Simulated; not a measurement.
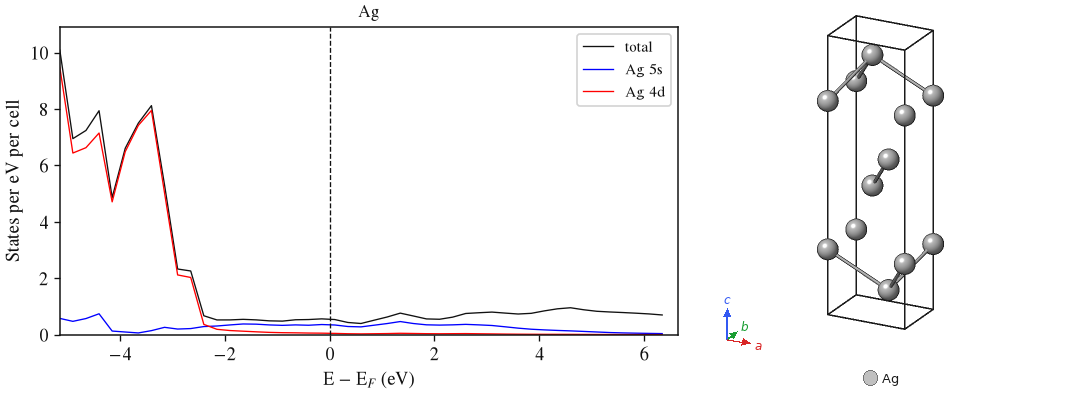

Source: calculation with the program.

Density of states, beside the structure. Energies are counted from the Fermi level. The partial curves are projected on Löwdin-orthogonalised atomic shells; they sum to less than the total at higher energies, where shells without a projector contribute.

This input was run:

```
crystal:
  lattice:
    - [1.951708, 3.380453, 0.0]
    - [-1.951708, 3.380453, 0.0]
    - [0.0, -2.253635, 3.389559]
  atoms:
    - { symbol: Ag, position: [0.234, 0.234, 0.702] }
    - { symbol: Ag, position: [0.766, 0.766, 0.298] }
  symmetry: { tolerance: 0.0003 }
kpoints:
  mp_grid: { grid: [8, 8, 8], shift: [0, 0, 0] }
  band_path:
    path:
      - [0.0, 0.0, 0.0]
      - [0.0, 0.0, 0.5]
      - [0.25965663, -0.25965663, 0.5]
      - [0.25965663, -0.48068675, 0.24034337]
      - [0.5, 0.0, 0.0]
      - [0.0, 0.0, 0.0]
      - [0.37017169, -0.37017169, 0.0]
      - [0.25965663, -0.37017169, 0.37017169]
      - [0.0, -0.5, 0.5]
      - [0.0, 0.0, 0.0]
    npoints: 6
magnetization:
  spin_polarized: false
scf:
  occupations: { method: gaussian, width: 0.0318 }
  lower_state_search: "off"
  max_iter: 200
hamiltonian:
  pseudopotentials: { kind: paw }
  xc: r2scan
basis:
  ecutwfc: 500
  fft_grid_basis: typed
output:
  forces: true
  stress: true
  eigenvalues: true
  bader: true
  populations: true
  elf: true
  write_potential: true
  volumetric_format: npy
  dos:
    e_range: [-12, 8]
    de: 0.05
    projected: { site_lists: { Ag: [Ag] } }
checkpoint:
  read: saved_state
```

What is the density of states at the Fermi level?

It is a metal. The density of states at the Fermi level is about 0.55 per eV and cell (mean within 0.25 eV), or 0.28 per atom.

What carries the states at the Fermi level?

By projected weight, the states within 0.3 eV of the Fermi level are Ag 5s (85 %) and Ag 4d (15 %); the projections cover about 75 % of the total there.

The structure was built from a prototype or by substitution, so it need not be a known phase. The atoms aren't at rest in this cell (largest force 1.2 eV/Å), so the relaxed material can differ.

Cost: the run behind this (2 atoms in its input) took 31 s of wall time on one thread (processor not recorded). The program was a development build.
